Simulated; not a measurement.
**Run report: CdSe, band-structure calculation (part 1 of 2)**

System: CdSe (F-43m, 2 atoms in the cell).
Method: DFT, r2SCAN with spin-orbit coupling, plane waves, PAW.

The structure was built on a prototype by a generator. The geometry comes from this level: r2SCAN (a point of a series of strains). Figures and captions count atoms from 1; the log counts them from 0 in places.

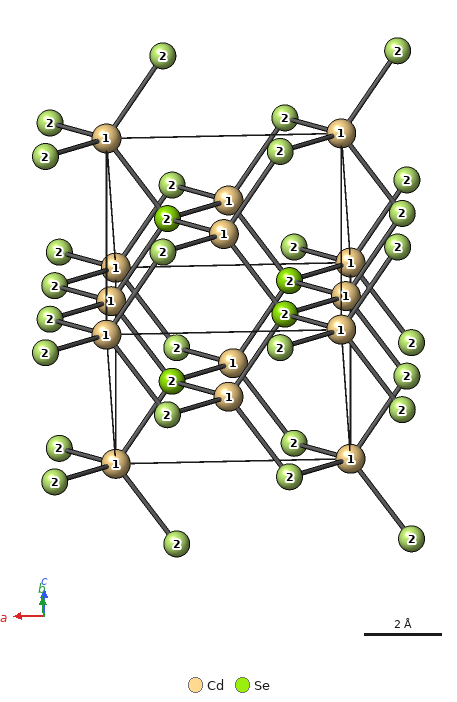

The structure (ball-and-stick view of the cell 4 times as large as that of the calculation, set on its symmetry axes, seen at an oblique angle; neighbours outside the cell are drawn fainter; atoms are numbered from 1 in the order of the input). An atom can appear more than once, as a periodic image. Near neighbours in the periodic cell (some may lie outside the picture): Cd has 4 Se at 2.66 Å; Se has 4 Cd at 2.66 Å.

Summary

| quantity | value |
| --- | --- |
| outcome | converged |
| space group (tolerance 0.01 Å) | F-43m (216) |
| electrons treated | 36 |
| free energy | −13736.4753 eV |
| Fermi energy | 7.392 eV |
| gap on the k-point mesh | 0.92 eV |
| net moment of the cell | 0.00 μB |
| integrated absolute moment | 0.00 μB |
| pressure | −0.09 GPa |
| largest force (length of the vector) | under 0.001 eV/Å |
| hardware | 1 × NVIDIA H100 80GB HBM3, 2 threads of AMD EPYC (Zen 3), 1656 GiB of memory available, shared host |
| wall time | 14 s (CPU time 17 s) |
| peak memory | 1.3 GiB |

The input
```yaml
crystal:
  lattice:
    - [0.0, 3.0677809654, 3.0677809654]
    - [3.0677809654, 0.0, 3.0677809654]
    - [3.0677809654, 3.0677809654, 0.0]
  atoms:
    - { symbol: Cd, position: [0.0, 0.0, 0.0] }
    - { symbol: Se, position: [0.25, 0.25, 0.25] }
kpoints:
  mp_grid: { grid: [8, 8, 8] }
  band_path:
    path:
      - [0.0, 0.0, 0.0]
      - [-0.5, -0.5, 0.0]
      - [-0.375, -0.375, 0.25]
      - [-0.375, 0.0, 0.375]
      - [0.0, 0.0, 0.5]
      - [-0.5, -0.25, 0.25]
    npoints: 1
hamiltonian:
  xc: r2scan
scf:
  occupations: { method: fermi_dirac, width: 0.02 }
  n_extra_bands: 8
magnetization:
  noncollinear: true
  spin_orbit: true
output:
  forces: true
  stress: true
  eigenvalues: true
  write_density: true
  write_potential: true
  elf: true
  volumetric_format: npy
```

Output
```
scf.n_extra_bands = 8 over 36 filled bands (N_el = 36.0): the run solves 44 bands
Engine: dft, x86_64-unknown-linux-gnu
Pseudopotentials: kind: paw_fr
Pseudopotential: Cd, paw_fr, valence charge 20, recommended cutoff 500 eV (meta_gga), Cd.paw#standard-fr
Pseudopotential: Se, paw_fr, valence charge 16, recommended cutoff 500 eV (meta_gga), Se.paw#standard-fr
Functional definition: r2SCAN
  parameter k0 = 0.174
  parameter k1 = 0.065
  parameter a1 = 4.9479
  exchange = r2scan_x(k0 = k0, k1 = k1, a1 = a1)
  correlation = r2scan_c
non-collinear run that drives no moment, with spin-orbit: no starting moment large enough to seed its density (crystal.atoms[].spin), no starting occupations that ask for one, no magnetisation constraint and no magnetic field, so the semilocal B_xc is pinned to zero
Crystal: 2 atoms, lattice volume = 57.743 Å³
Basis set: ecut = 500 eV, 1459 PW (Γ), exchange–correlation on 128×128×128 points (64 copies of the dense FFT grid, shifted against one another)
Bands: 44, of which v1, the nominal top of the filled ones, is band 36 counted from 1 (35 counted from 0)
Symmetry: 24 space group operations + 24 with time reversal
Magnetic group: BNS 216.75 (UNI 1577), of the structure as read, at distance tolerance 3.9e-5 Å
k-points: 29 of 512 (time reversal used)
Projection manifold: j_resolved (fully-relativistic pseudo-atomic orbitals)
Non-local potential: Cd, projectors of the file, l = 0: 3, l = 1: 4, l = 2: 4, l = 3: 2
Non-local potential: Se, projectors of the file, l = 0: 2, l = 1: 4, l = 2: 6, l = 3: 2
PAW form: soft (Blöchl's): semilocal exchange-correlation on the pseudo side does not see the compensation charge
PAW frozen core: Cd, regenerated for the run's functional (the file was generated under x = pbe(κ = 0.804, μ = 0.2195149727645171), c = pbe(β = 0.06672455060314922))
PAW frozen core: Se, regenerated for the run's functional (the file was generated under x = pbe(κ = 0.804, μ = 0.2195149727645171), c = pbe(β = 0.06672455060314922))
PAW one-centre angular grid: Cd, 590 points (default); XC on 224 Gauss nodes
PAW one-centre angular grid: Se, 590 points (default); XC on 265 of its mesh's 2701 points in the sphere
Initial density: superposition of atomic densities (chi_scale 0.1, normalization cell, long waves kept (reshape's long-wave potential 0.00 eV rms))
Initial wavefunctions: pseudopotential atomic-orbital guess
Functional: x = r2scan, c = r2scan; τ floored in thin density (d = 2e-4 eV/Å³)
SCF iter   1: F=—  HF=-13736.893215 eV  |F-HF|=—  |Δ(HF+E_count)|=         —  Δρ=5.20e-2  dr2=1.43e0  dr2_τ=1.19e-3  dr2_m=0.00e0 (ungated)  ethr=3.10e-3  |M|=0.00e0 ∫|m|=0.00e0 μB  |m|>n=0.0e0 m-floor=0.0e0 τ_xc=0.0e0  β_m=0.30  ⟨swp⟩=9.1  Hψ=6413  notcnv=0
preconditioner: auto → none  [insulator: Δε(μ)=0.465 eV  Ē_g=13.509 eV  σ=0.020 eV  W_gap=1.00  n_scr=14 (ndim 8)  ℏωp=20.7 eV  f_vac=0.174  D(μ)=0.00/eV (n_scr^D=0)  ε∞_Penn≈3.4]
SCF iter   2: F=—  HF=-13736.503234 eV  |F-HF|=—  |Δ(HF+E_count)|=   3.90e-1  Δρ=2.38e-2  dr2=2.19e-1  dr2_τ=4.92e-3  dr2_m=0.00e0 (ungated)  ethr=3.10e-3  |M|=0.00e0 ∫|m|=0.00e0 μB  |m|>n=0.0e0 m-floor=0.0e0 τ_xc=0.0e0  β_m=0.38  ⟨swp⟩=2.6  Hψ=2138  notcnv=0  defer=104
SCF iter   3: F=—  HF=-13736.475834 eV  |F-HF|=—  |Δ(HF+E_count)|=   2.74e-2  Δρ=1.11e-2  dr2=3.75e-2  dr2_τ=3.59e-4  dr2_m=0.00e0 (ungated)  ethr=6.08e-4  |M|=0.00e0 ∫|m|=0.00e0 μB  |m|>n=0.0e0 m-floor=0.0e0 τ_xc=0.0e0  β_m=0.61  ⟨swp⟩=2.6  Hψ=1918  notcnv=0  defer=104
SCF iter   4: F=—  HF=-13736.474775 eV  |F-HF|=—  |Δ(HF+E_count)|=   1.06e-3  Δρ=6.66e-4  dr2=1.04e-4  dr2_τ=4.49e-6  dr2_m=0.00e0 (ungated)  ethr=1.04e-4  |M|=0.00e0 ∫|m|=0.00e0 μB  |m|>n=0.0e0 m-floor=0.0e0 τ_xc=0.0e0  β_m=0.57  ⟨swp⟩=3.0  Hψ=2270  notcnv=0  defer=106
SCF iter   5: F=—  HF=-13736.474881 eV  |F-HF|=—  |Δ(HF+E_count)|=   1.06e-4  Δρ=3.36e-4  dr2=2.56e-5  dr2_τ=6.28e-7  dr2_m=0.00e0 (ungated)  ethr=2.89e-7  |M|=0.00e0 ∫|m|=0.00e0 μB  |m|>n=0.0e0 m-floor=0.0e0 τ_xc=0.0e0  β_m=0.78  ⟨swp⟩=2.0  Hψ=2214  notcnv=0  defer=106
SCF iter   6: F=—  HF=-13736.475291 eV  |F-HF|=—  |Δ(HF+E_count)|=   4.10e-4  Δρ=1.02e-4  dr2=7.95e-6  dr2_τ=7.02e-8  dr2_m=0.00e0 (ungated)  ethr=7.11e-8  |M|=0.00e0 ∫|m|=0.00e0 μB  |m|>n=0.0e0 m-floor=0.0e0 τ_xc=0.0e0  β_m=0.66  ⟨swp⟩=2.0  Hψ=1684  notcnv=0  defer=106
SCF iter   7: F=—  HF=-13736.475288 eV  |F-HF|=—  |Δ(HF+E_count)|=   2.50e-6  Δρ=1.42e-5  dr2=2.14e-7  dr2_τ=2.70e-9  dr2_m=0.00e0 (ungated)  ethr=2.21e-8  |M|=0.00e0 ∫|m|=0.00e0 μB  |m|>n=0.0e0 m-floor=0.0e0 τ_xc=0.0e0  β_m=0.83  ⟨swp⟩=2.2  Hψ=1800  notcnv=0  defer=106
SCF iter   8: F=-13736.475288 eV  HF=-13736.475288 eV  |F-HF|=1.04e-10  |Δ(HF+E_count)|=   6.43e-8  Δρ=1.71e-6  dr2=1.45e-9  dr2_τ=2.61e-11  dr2_m=0.00e0 (ungated)  ethr=2.78e-10  |M|=0.00e0 ∫|m|=0.00e0 μB  |m|>n=0.0e0 m-floor=0.0e0 τ_xc=0.0e0  ⟨swp⟩=15.5  Hψ=12901  notcnv=0
SCF 1 converged in 8 iterations: F = -13736.475288 eV  dr2 = 1.45e-9
  greatest PAW one-centre occupation: 1.001 electrons in one spin orbital (limit 2), on the Cd atom at site 0 (counted from 0), in its partial waves of l = 0
NSCF: frozen V_eff on 6 k-points
SCF converged after 8 iterations
Magnetization: |M| = 0.0000 μB,  M = (+0.0000, +0.0000, +0.0000) μB
Absolute magnetization: 0.0000 μB (∫|m|)
  site 0: m = (+0.0000, +0.0000, +0.0000) μB, |m| = 0.0000 μB  (R = 1.10 Å)
  site 1: m = (+0.0000, +0.0000, +0.0000) μB, |m| = 0.0000 μB  (R = 1.10 Å)
Free energy (F): -13736.475288 eV
Harris-Foulkes:  -13736.475288 eV  (|F-HF|=1.04e-10)
Internal energy: -13736.475288 eV  (E = F + TS)
E sigma→0 (E₀):  -13736.475288 eV
Fermi energy:    7.391681 eV
--- Per-component energies (eV) ---
  E_band       = -939.728487
  E_kinetic    = 624.261795
  E_local      = -6438.742477  (includes V_loc(G=0)·N_el)
  E_nonlocal   = -562.303785
  E_hartree    = 3060.028711
  E_xc         = -266.615649
  E_vxc        = -351.649782  (∫ρ·V_xc dr)
  E_paw        = -6019.153127  (= ΣΔE_a)
  E_vpaw       = -353.887663  (= ΣTr[D̂ρ^β])
  E_aug_tail   = -0.000202  (compensation charges beyond the density's cutoff)
  E_vtau       = 22.539064  (kinetic-family band-sum trace: ∫τ·v_τ [+ j·A + Jᵃ·Aᵃ] dr)
  E_ewald      = -4131.637438
  E_core_change = -2.313114  (= ΣΔE_core)
  E_smearing   = -0.000000  (= −TS)
  E_closure    = -0.000000  (closes the sum)
  Σ components = -13736.475288   (vs F -13736.475288, Δ=0.00e0)
--- Forces (eV/Å), atoms counted from 1 ---
  atom   1  Cd     0.00000000    -0.00000000     0.00000000
  atom   2  Se    -0.00000000     0.00000000    -0.00000000
  max |Σ_I F_I| component: 8.10e-17 eV/Å
--- Stress (GPa, compression-positive) ---
       -0.087751       0.000000      -0.000000
        0.000000      -0.087751       0.000000
        0.000000       0.000000      -0.087751
  P = ⅓ Tr σ = -0.0878 GPa (-0.878 kbar)
--- Band table (eV; the first three rows and the last of 29) ---
  k-point 0: bands = ["-97.5150", "-97.5150", "-61.6622", "-61.6622", "-55.9382", "-55.9382", "-55.9382", "-55.9382", "-41.0198", "-41.0198", "-41.0198", "-41.0198", "-40.1253", "-40.1253", "-40.1226", "-40.1226", "-40.1226", "-40.1226", "-6.0465", "-6.0465", "-1.5932", "-1.5932", "-1.5932", "-1.5932", "-1.0670", "-1.0670", "-0.7785", "-0.7785", "-0.7785", "-0.7785", "6.5706", "6.5706", "6.9235", "6.9235", "6.9235", "6.9235", "7.8458", "7.8458", "13.0225", "13.0225", "13.4173", "13.4173", "13.4173", "13.4173"]
  k-point 1: bands = ["-97.5150", "-97.5150", "-61.6622", "-61.6622", "-55.9382", "-55.9382", "-55.9382", "-55.9382", "-41.0198", "-41.0198", "-41.0198", "-41.0198", "-40.1253", "-40.1253", "-40.1226", "-40.1226", "-40.1226", "-40.1226", "-5.9948", "-5.9948", "-1.5998", "-1.5733", "-1.5565", "-1.5565", "-1.0387", "-1.0387", "-0.7856", "-0.7777", "-0.7777", "-0.7514", "5.6881", "5.6881", "6.5822", "6.5822", "6.7947", "6.8128", "8.7626", "8.7626", "12.9695", "12.9695", "13.4071", "13.4071", "13.6166", "13.6178"]
  k-point 2: bands = ["-97.5150", "-97.5150", "-61.6623", "-61.6623", "-55.9383", "-55.9383", "-55.9382", "-55.9382", "-41.0198", "-41.0198", "-41.0198", "-41.0197", "-40.1253", "-40.1253", "-40.1227", "-40.1227", "-40.1226", "-40.1226", "-5.8690", "-5.8690", "-1.5914", "-1.5538", "-1.4515", "-1.4515", "-0.9720", "-0.9720", "-0.7654", "-0.7444", "-0.7444", "-0.7166", "4.2438", "4.2438", "6.3068", "6.3068", "6.5250", "6.5498", "9.5125", "9.5125", "13.1627", "13.1627", "13.6778", "13.6778", "13.9034", "13.9038"]
  k-point 28: bands = ["-97.5150", "-97.5150", "-61.6623", "-61.6623", "-55.9384", "-55.9384", "-55.9384", "-55.9383", "-41.0198", "-41.0198", "-41.0198", "-41.0197", "-40.1253", "-40.1253", "-40.1227", "-40.1226", "-40.1226", "-40.1226", "-5.5792", "-5.5764", "-1.4633", "-1.4459", "-1.4218", "-1.1415", "-0.8644", "-0.8142", "-0.7271", "-0.6967", "-0.3968", "-0.2726", "2.8984", "3.0260", "4.5214", "4.6898", "4.6921", "4.7228", "12.1232", "12.3022", "12.3106", "12.3522", "13.7117", "13.9141", "14.8047", "14.8634"]
```

File rho_z.tsv
```
# z_ang	rho[e/angstrom^3]	m_x[e/angstrom^3]	m_y[e/angstrom^3]	m_z[e/angstrom^3]	m_norm[e/angstrom^3]
# format = dft-planar-average/11
# lattice	0.000000000	3.067780965	3.067780965
# lattice	3.067780965	0.000000000	3.067780965
# lattice	3.067780965	3.067780965	0.000000000
# sites	2
# site	48	0.000000000	0.000000000	0.000000000
# site	34	1.533890483	1.533890483	1.533890483
0.000000	1.381190e0	0.000000e0	0.000000e0	0.000000e0	0.000000e0
0.135578	1.353459e0	0.000000e0	0.000000e0	0.000000e0	0.000000e0
0.271156	1.235772e0	0.000000e0	0.000000e0	0.000000e0	0.000000e0
0.406734	1.087921e0	0.000000e0	0.000000e0	0.000000e0	0.000000e0
0.542312	9.851735e-1	0.000000e0	0.000000e0	0.000000e0	0.000000e0
0.677890	9.898483e-1	0.000000e0	0.000000e0	0.000000e0	0.000000e0
0.813468	1.107800e0	0.000000e0	0.000000e0	0.000000e0	0.000000e0
0.949046	1.256201e0	0.000000e0	0.000000e0	0.000000e0	0.000000e0
1.084624	1.300682e0	0.000000e0	0.000000e0	0.000000e0	0.000000e0
```
